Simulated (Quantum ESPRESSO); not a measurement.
**Projected density-of-states run of FeF3 (part 1 of 2)**

- system: FeF3 (4 atoms in the cell)
- method: Kohn-Sham DFT of a periodic cell, LDA, DFT+U, GBRV 1.5 LDA, no spin polarisation (Quantum ESPRESSO 7.5)

The structure was built on a prototype by a generator; it need not be a known phase.

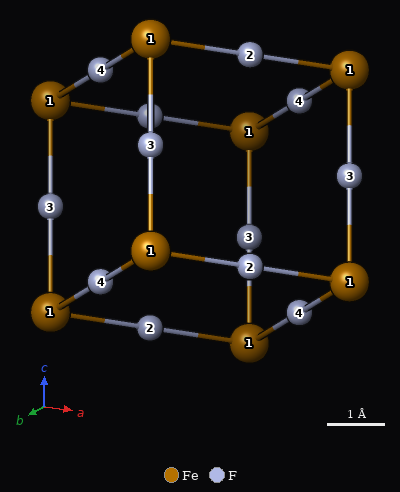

The structure (ball-and-stick view of the cell of the calculation, seen at an oblique angle; atoms are numbered from 1 in the order of the input). Near neighbours in the crystal (not all of them lie inside the picture): Fe has 6 F at 1.99 Å; F has 2 Fe at 1.99 Å.

Key numbers:

```json
{"quantity": "outcome", "value": "converged"}
{"quantity": "space group (tolerance 0.01 Å)", "value": "Pm-3m (221)"}
{"quantity": "electrons treated", "value": "37"}
{"quantity": "free energy", "value": "−5385.9816 eV"}
{"quantity": "Fermi energy", "value": "0.595 eV"}
{"quantity": "gap on the k-point mesh", "value": "none (metallic)"}
{"quantity": "largest force (length of the vector)", "value": "under 0.001 eV/Å"}
{"quantity": "hardware", "value": "1 thread of Arm Neoverse V2, 24 GiB of memory available, shared host"}
{"quantity": "wall time", "value": "1.9 min"}
{"quantity": "peak memory", "value": "0.25 GiB"}
```

Also noted for this run: eigenvalues not converged. Notes on the run: SCF correction compared to forces is large. Points of doubt noted for this run: coarse mesh. The run has no spin polarisation, so a magnetic state may lie lower.

Input file:
```
&CONTROL
  calculation = 'scf'
  prefix = 'pwscf'
  outdir = './tmp'
  pseudo_dir = './pseudo'
  tprnfor = .true.
  disk_io = 'low'
/
&SYSTEM
  ibrav = 0
  nat = 4
  ntyp = 2
  ecutwfc = 45
  ecutrho = 360
  nbnd = 30
  occupations = 'smearing'
  smearing = 'gaussian'
  degauss = 0.00367493
  nosym = .true.
/
&ELECTRONS
  conv_thr = 1.6d-07
  electron_maxstep = 120
  mixing_beta = 0.3
  mixing_ndim = 12
  startingpot = 'file'
/
ATOMIC_SPECIES
Fe    55.8450 fe_lda_v1.5.uspp.F.UPF
F     18.9984 f_lda_v1.4.uspp.F.UPF
CELL_PARAMETERS angstrom
   3.9761597000    0.0000000000    0.0000000000
   0.0000000000    3.9761597000    0.0000000000
   0.0000000000    0.0000000000    3.9761597000
ATOMIC_POSITIONS crystal
Fe     0.0000000000    0.0000000000    0.0000000000
F      0.5000000000    0.0000000000    0.0000000000
F      0.0000000000    0.0000000000    0.5000000000
F      0.0000000000    0.5000000000    0.0000000000
K_POINTS automatic
4 4 4 0 0 0
HUBBARD {ortho-atomic}
U Fe-3d 1.0
```

File nscf.in:
```
&CONTROL
  calculation = 'nscf'
  prefix = 'pwscf'
  outdir = './tmp'
  pseudo_dir = './pseudo'
  disk_io = 'low'
/
&SYSTEM
  ibrav = 0
  nat = 4
  ntyp = 2
  ecutwfc = 45
  ecutrho = 360
  nbnd = 30
  occupations = 'tetrahedra_opt'
  nosym = .true.
/
&ELECTRONS
  conv_thr = 1d-08
  electron_maxstep = 120
  mixing_beta = 0.3
  mixing_ndim = 12
  startingpot = 'file'
/
ATOMIC_SPECIES
Fe    55.8450 fe_lda_v1.5.uspp.F.UPF
F     18.9984 f_lda_v1.4.uspp.F.UPF
CELL_PARAMETERS angstrom
   3.9761597000    0.0000000000    0.0000000000
   0.0000000000    3.9761597000    0.0000000000
   0.0000000000    0.0000000000    3.9761597000
ATOMIC_POSITIONS crystal
Fe     0.0000000000    0.0000000000    0.0000000000
F      0.5000000000    0.0000000000    0.0000000000
F      0.0000000000    0.0000000000    0.5000000000
F      0.0000000000    0.5000000000    0.0000000000
K_POINTS automatic
6 6 6 0 0 0
HUBBARD {ortho-atomic}
U Fe-3d 1.0
```

File projwfc.in:
```
&PROJWFC
  prefix = 'pwscf'
  outdir = './tmp'
  filpdos = 'p'
  Emin = -14
  Emax = 11
  DeltaE = 0.05
/
```

File start.in:
```
&CONTROL
  calculation = 'scf'
  prefix = 'pwscf'
  outdir = './tmp'
  pseudo_dir = './pseudo'
  disk_io = 'nowf'
/
&SYSTEM
  ibrav = 0
  nat = 4
  ntyp = 2
  ecutwfc = 45
  ecutrho = 360
  nbnd = 30
  occupations = 'smearing'
  smearing = 'gaussian'
  degauss = 0.00367493
  nosym = .true.
/
&ELECTRONS
  conv_thr = 1.6d-07
  electron_maxstep = 1
  mixing_beta = 0.3
  mixing_ndim = 12
  scf_must_converge = .false.
/
ATOMIC_SPECIES
Fe    55.8450 fe_lda_v1.5.uspp.F.UPF
F     18.9984 f_lda_v1.4.uspp.F.UPF
CELL_PARAMETERS angstrom
   3.9761597000    0.0000000000    0.0000000000
   0.0000000000    3.9761597000    0.0000000000
   0.0000000000    0.0000000000    3.9761597000
ATOMIC_POSITIONS crystal
Fe     0.0000000000    0.0000000000    0.0000000000
F      0.5000000000    0.0000000000    0.0000000000
F      0.0000000000    0.0000000000    0.5000000000
F      0.0000000000    0.5000000000    0.0000000000
K_POINTS automatic
4 4 4 0 0 0
HUBBARD {ortho-atomic}
U Fe-3d 1.0
```

Launched with:
```bash
OMP_NUM_THREADS=1 pw.x -in start.in > start.out
cp occup.txt tmp/pwscf.save/occup.txt
OMP_NUM_THREADS=1 pw.x -in pw.in > pw.out
OMP_NUM_THREADS=1 pw.x -in nscf.in > nscf.out
OMP_NUM_THREADS=1 projwfc.x -in projwfc.in > projwfc.out
```

Log:
```
This program is part of the open-source Quantum ESPRESSO suite
     for quantum simulation of materials; please cite
         "P. Giannozzi et al., J. Phys.:Condens. Matter 21 395502 (2009);
         "P. Giannozzi et al., J. Phys.:Condens. Matter 29 465901 (2017);
         "P. Giannozzi et al., J. Chem. Phys. 152 154105 (2020);
          URL
     in publications or presentations arising from this work. More details at

     G-vector sticks info
     --------------------
     sticks:   dense  smooth     PW     G-vecs:    dense   smooth      PW
     Sum        1617     805    241                48885    17269    2945

     Using Slab Decomposition

     bravais-lattice index     =            0
     lattice parameter (alat)  =       7.5139  a.u.
     unit-cell volume          =     424.2170 (a.u.)^3
     number of atoms/cell      =            4
     number of atomic types    =            2
     number of electrons       =        37.00
     number of Kohn-Sham states=           30
     kinetic-energy cutoff     =      45.0000  Ry
     charge density cutoff     =     360.0000  Ry
     scf convergence threshold =      1.6E-07
     mixing beta               =       0.3000
     number of iterations used =           12  plain     mixing
     Exchange-correlation=  SLA  PZ   NOGX NOGC
                           (   1   1   0   0   0   0   0)
     Hubbard projectors: ortho-atomic
     Hubbard parameters of DFT+U (Dudarev formulation) in eV:
     U(Fe-3d) =  1.0000

     Internal variables: lda_plus_u =T, lda_plus_u_kind = 0

     Internal variables: orbital_resolved =F, hub_pot_fix =F, apply_U = F

     celldm(1)=   7.513853  celldm(2)=   0.000000  celldm(3)=   0.000000
     celldm(4)=   0.000000  celldm(5)=   0.000000  celldm(6)=   0.000000

     crystal axes: (cart. coord. in units of alat)
               a(1) = (   1.000000   0.000000   0.000000 )
               a(2) = (   0.000000   1.000000   0.000000 )
               a(3) = (   0.000000   0.000000   1.000000 )

     reciprocal axes: (cart. coord. in units 2 pi/alat)
               b(1) = (  1.000000  0.000000  0.000000 )
               b(2) = (  0.000000  1.000000  0.000000 )
               b(3) = (  0.000000  0.000000  1.000000 )

     PseudoPot. # 1 for Fe read from file:
     fe_lda_v1.5.uspp.F.UPF
     Pseudo is Ultrasoft + core correction, Zval = 16.0
     Generated by new atomic code, or converted to UPF format
     Using radial grid of  861 points,  6 beta functions with:
                l(1) =   0
                l(2) =   0
                l(3) =   1
                l(4) =   1
                l(5) =   2
                l(6) =   2
     Q(r) pseudized with  8 coefficients,  rinner =    1.000   1.000   1.000
                                                       1.000   1.000

     PseudoPot. # 2 for F  read from file:
     f_lda_v1.4.uspp.F.UPF
     Pseudo is Ultrasoft, Zval =  7.0
     Generated by new atomic code, or converted to UPF format
     Using radial grid of  799 points,  4 beta functions with:
                l(1) =   0
                l(2) =   0
                l(3) =   1
                l(4) =   1
     Q(r) pseudized with  8 coefficients,  rinner =    0.950   0.950   0.950

     atomic species   valence    mass     pseudopotential
     Fe               16.00    55.84500     Fe( 1.00)
     F                 7.00    18.99840     F ( 1.00)

     No symmetry found

   Cartesian axes

     site n.     atom                  positions (alat units)
         1        Fe     tau(   1) = (   0.0000000   0.0000000   0.0000000  )
         2        F      tau(   2) = (   0.5000000   0.0000000   0.0000000  )
         3        F      tau(   3) = (   0.0000000   0.0000000   0.5000000  )
         4        F      tau(   4) = (   0.0000000   0.5000000   0.0000000  )

     number of k points=    36  Gaussian smearing, width (Ry)=  0.0037
                       cart. coord. in units 2pi/alat
        k(    1) = (   0.0000000   0.0000000   0.0000000), wk =   0.0312500
        k(    2) = (   0.0000000   0.0000000   0.2500000), wk =   0.0625000
        k(    3) = (   0.0000000   0.0000000  -0.5000000), wk =   0.0312500
        k(    4) = (   0.0000000   0.2500000   0.0000000), wk =   0.0625000
        k(    5) = (   0.0000000   0.2500000   0.2500000), wk =   0.0625000
        k(    6) = (   0.0000000   0.2500000  -0.5000000), wk =   0.0625000
        k(    7) = (   0.0000000   0.2500000  -0.2500000), wk =   0.0625000
        k(    8) = (   0.0000000  -0.5000000   0.0000000), wk =   0.0312500
        k(    9) = (   0.0000000  -0.5000000   0.2500000), wk =   0.0625000
        k(   10) = (   0.0000000  -0.5000000  -0.5000000), wk =   0.0312500
        k(   11) = (   0.2500000   0.0000000   0.0000000), wk =   0.0625000
        k(   12) = (   0.2500000   0.0000000   0.2500000), wk =   0.0625000
        k(   13) = (   0.2500000   0.0000000  -0.5000000), wk =   0.0625000
        k(   14) = (   0.2500000   0.0000000  -0.2500000), wk =   0.0625000
        k(   15) = (   0.2500000   0.2500000   0.0000000), wk =   0.0625000
        k(   16) = (   0.2500000   0.2500000   0.2500000), wk =   0.0625000
        k(   17) = (   0.2500000   0.2500000  -0.5000000), wk =   0.0625000
        k(   18) = (   0.2500000   0.2500000  -0.2500000), wk =   0.0625000
        k(   19) = (   0.2500000  -0.5000000   0.0000000), wk =   0.0625000
        k(   20) = (   0.2500000  -0.5000000   0.2500000), wk =   0.0625000
        k(   21) = (   0.2500000  -0.5000000  -0.5000000), wk =   0.0625000
        k(   22) = (   0.2500000  -0.5000000  -0.2500000), wk =   0.0625000
        k(   23) = (   0.2500000  -0.2500000   0.0000000), wk =   0.0625000
        k(   24) = (   0.2500000  -0.2500000   0.2500000), wk =   0.0625000
        k(   25) = (   0.2500000  -0.2500000  -0.5000000), wk =   0.0625000
        k(   26) = (   0.2500000  -0.2500000  -0.2500000), wk =   0.0625000
        k(   27) = (  -0.5000000   0.0000000   0.0000000), wk =   0.0312500
        k(   28) = (  -0.5000000   0.0000000   0.2500000), wk =   0.0625000
        k(   29) = (  -0.5000000   0.0000000  -0.5000000), wk =   0.0312500
        k(   30) = (  -0.5000000   0.2500000   0.0000000), wk =   0.0625000
        k(   31) = (  -0.5000000   0.2500000   0.2500000), wk =   0.0625000
        k(   32) = (  -0.5000000   0.2500000  -0.5000000), wk =   0.0625000
        k(   33) = (  -0.5000000   0.2500000  -0.2500000), wk =   0.0625000
        k(   34) = (  -0.5000000  -0.5000000   0.0000000), wk =   0.0312500
        k(   35) = (  -0.5000000  -0.5000000   0.2500000), wk =   0.0625000
        k(   36) = (  -0.5000000  -0.5000000  -0.5000000), wk =   0.0312500

     Dense  grid:    48885 G-vectors     FFT dimensions: (  45,  45,  45)

     Smooth grid:    17269 G-vectors     FFT dimensions: (  36,  36,  36)

     Check: negative core charge=   -0.000006

     The initial density is read from file :
     ./tmp/pwscf.save/charge-density

     STARTING HUBBARD OCCUPATIONS:

     =================== HUBBARD OCCUPATIONS ===================
     ------------------------ ATOM    1 ------------------------
     Tr[ns(  1)] =   5.00000
     eigenvalues:
      -0.000  0.000  0.500  1.000  1.000
     eigenvectors (columns):
       0.090  0.693  0.334  0.369  0.514
      -0.543  0.292 -0.754  0.224  0.030
       0.718 -0.232 -0.496  0.336  0.268
       0.363  0.510 -0.069  0.088 -0.771
      -0.222 -0.346  0.263  0.832 -0.262
     occupation matrix ns (before diag.):
       0.456 -0.028  0.179 -0.375  0.216
      -0.028  0.336  0.271  0.022  0.080
       0.179  0.271  0.307 -0.160  0.144
      -0.375  0.022 -0.160  0.605  0.267
       0.216  0.080  0.144  0.267  0.796

     Number of occupied Hubbard levels =    5.0000

     Atomic wfc used for Hubbard projectors are orthogonalized

     Starting wfcs are   25 randomized atomic wfcs +    5 random wfcs

     Self-consistent Calculation

     iteration #  1     ecut=    45.00 Ry     beta= 0.30
     Davidson diagonalization with overlap
     ethr =  1.00E-05,  avg # of iterations = 10.9

     =================== HUBBARD OCCUPATIONS ===================
     ------------------------ ATOM    1 ------------------------
     Tr[ns(  1)] =   9.60016
     eigenvalues:
       0.891  0.927  0.991  0.994  0.996
     eigenvectors (columns):
      -0.736 -0.672  0.051 -0.008 -0.061
      -0.005 -0.020 -0.658 -0.731 -0.178
       0.004  0.081  0.747 -0.618 -0.232
      -0.671  0.736 -0.055  0.048 -0.058
       0.088 -0.018 -0.058  0.285 -0.953
     occupation matrix ns (before diag.):
       0.908 -0.001  0.004 -0.017  0.006
      -0.001  0.993  0.002  0.001  0.000
       0.004  0.002  0.992 -0.004  0.001
      -0.017  0.001 -0.004  0.911  0.007
       0.006  0.000  0.001  0.007  0.995

     Number of occupied Hubbard levels =    9.6002

     total energy              =    -389.93273021 Ry
     estimated scf accuracy    <      14.56228687 Ry

     iteration #  2     ecut=    45.00 Ry     beta= 0.30
     Davidson diagonalization with overlap
     ethr =  1.00E-02,  avg # of iterations =  2.5

     total energy              =    -393.84529414 Ry
     estimated scf accuracy    <      23.87862947 Ry

     iteration #  3     ecut=    45.00 Ry     beta= 0.30
     Davidson diagonalization with overlap
     ethr =  1.00E-02,  avg # of iterations =  2.5

     total energy              =    -395.92942039 Ry
     estimated scf accuracy    <       1.33003340 Ry

     iteration #  4     ecut=    45.00 Ry     beta= 0.30
     Davidson diagonalization with overlap
     ethr =  3.59E-03,  avg # of iterations =  1.0

     total energy              =    -395.83273260 Ry
     estimated scf accuracy    <       0.68737140 Ry

     iteration #  5     ecut=    45.00 Ry     beta= 0.30
     Davidson diagonalization with overlap
     ethr =  1.86E-03,  avg # of iterations =  1.1

     total energy              =    -395.83708415 Ry
     estimated scf accuracy    <       0.15528884 Ry

     iteration #  6     ecut=    45.00 Ry     beta= 0.30
     Davidson diagonalization with overlap
     ethr =  4.20E-04,  avg # of iterations =  1.6

     total energy              =    -395.85745529 Ry
     estimated scf accuracy    <       0.01030610 Ry

     iteration #  7     ecut=    45.00 Ry     beta= 0.30
     Davidson diagonalization with overlap
     ethr =  2.79E-05,  avg # of iterations =  1.7

     total energy              =    -395.86047169 Ry
     estimated scf accuracy    <       0.00512631 Ry

     iteration #  8     ecut=    45.00 Ry     beta= 0.30
     Davidson diagonalization with overlap
     ethr =  1.39E-05,  avg # of iterations =  1.1

     total energy              =    -395.86142159 Ry
     estimated scf accuracy    <       0.00552471 Ry

     iteration #  9     ecut=    45.00 Ry     beta= 0.30
     Davidson diagonalization with overlap
     ethr =  1.39E-05,  avg # of iterations =  1.0

     total energy              =    -395.86210915 Ry
     estimated scf accuracy    <       0.00139179 Ry

     iteration # 10     ecut=    45.00 Ry     beta= 0.30
     Davidson diagonalization with overlap
     ethr =  3.76E-06,  avg # of iterations =  1.2

     total energy              =    -395.86239677 Ry
     estimated scf accuracy    <       0.00093199 Ry

     iteration # 11     ecut=    45.00 Ry     beta= 0.30
     Davidson diagonalization with overlap
     ethr =  2.52E-06,  avg # of iterations =  1.0

     total energy              =    -395.86229660 Ry
     estimated scf accuracy    <       0.00111857 Ry

     iteration # 12     ecut=    45.00 Ry     beta= 0.30
     Davidson diagonalization with overlap
     ethr =  2.52E-06,  avg # of iterations =  1.0

     total energy              =    -395.86234230 Ry
     estimated scf accuracy    <       0.00009930 Ry

     iteration # 13     ecut=    45.00 Ry     beta= 0.30
     Davidson diagonalization with overlap
     ethr =  2.68E-07,  avg # of iterations =  1.5

     total energy              =    -395.86234727 Ry
     estimated scf accuracy    <       0.00000860 Ry

     iteration # 14     ecut=    45.00 Ry     beta= 0.30
     Davidson diagonalization with overlap
     ethr =  2.32E-08,  avg # of iterations =  1.0

     total energy              =    -395.86234799 Ry
     estimated scf accuracy    <       0.00000113 Ry

     iteration # 15     ecut=    45.00 Ry     beta= 0.30
     Davidson diagonalization with overlap
     ethr =  3.04E-09,  avg # of iterations =  1.0

     total energy              =    -395.86234808 Ry
     estimated scf accuracy    <       0.00000044 Ry

     iteration # 16     ecut=    45.00 Ry     beta= 0.30
     Davidson diagonalization with overlap
     ethr =  1.20E-09,  avg # of iterations =  1.9

     End of self-consistent calculation

     =================== HUBBARD OCCUPATIONS ===================
     ------------------------ ATOM    1 ------------------------
     Tr[ns(  1)] =   6.06693
     eigenvalues:
       0.287  0.287  0.820  0.820  0.820
     eigenvectors (columns):
       0.996  0.089  0.000 -0.000  0.000
      -0.000  0.000  0.876  0.451 -0.168
      -0.000  0.000 -0.374  0.857  0.354
      -0.089  0.996 -0.000 -0.000 -0.000
      -0.000  0.000  0.304 -0.247  0.920
     occupation matrix ns (before diag.):
       0.287  0.000  0.000  0.000  0.000
       0.000  0.820  0.000 -0.000 -0.000
       0.000  0.000  0.820 -0.000  0.000
       0.000 -0.000 -0.000  0.287 -0.000
       0.000 -0.000  0.000 -0.000  0.820

     Number of occupied Hubbard levels =    6.0669

          k = 0.0000 0.0000 0.0000 (  2109 PWs)   bands (ev):

   -85.9208 -52.3404 -52.3402 -52.3401 -21.2732 -20.6345 -20.6343  -4.1225
    -4.1224  -4.1223  -1.7950  -1.7949  -1.7949  -1.7575  -1.7575  -1.7574
    -0.3984  -0.3984  -0.3983   0.5267   0.5269   6.0651  11.6257  15.3456
    15.3457  15.4094  15.4094  15.4094  18.9787  18.9788

          k = 0.0000 0.0000 0.2500 (  2160 PWs)   bands (ev):

   -85.9208 -52.3414 -52.3404 -52.3402 -21.1774 -20.6655 -20.6317  -4.6710
    -4.0349  -4.0347  -2.2794  -2.2794  -2.2679  -1.8170  -1.7727  -1.7725
    -0.3949   0.1111   0.1111   0.5278   1.3136   6.9990  11.3253  13.7150
    15.5378  15.5378  15.9441  17.6446  17.6447  17.9470

          k = 0.0000 0.0000-0.5000 (  2168 PWs)   bands (ev):

   -85.9208 -52.3426 -52.3404 -52.3402 -21.0614 -20.7156 -20.6289  -5.1754
    -3.9168  -3.9166  -2.6713  -2.6713  -2.5299  -1.8755  -1.7676  -1.7674
    -0.3914   0.4796   0.4796   0.5289   1.8251   8.9935   9.3869  14.3920
    15.8963  15.8964  16.5084  16.5084  16.6843  17.5883

          k = 0.0000 0.2500 0.0000 (  2160 PWs)   bands (ev):
```
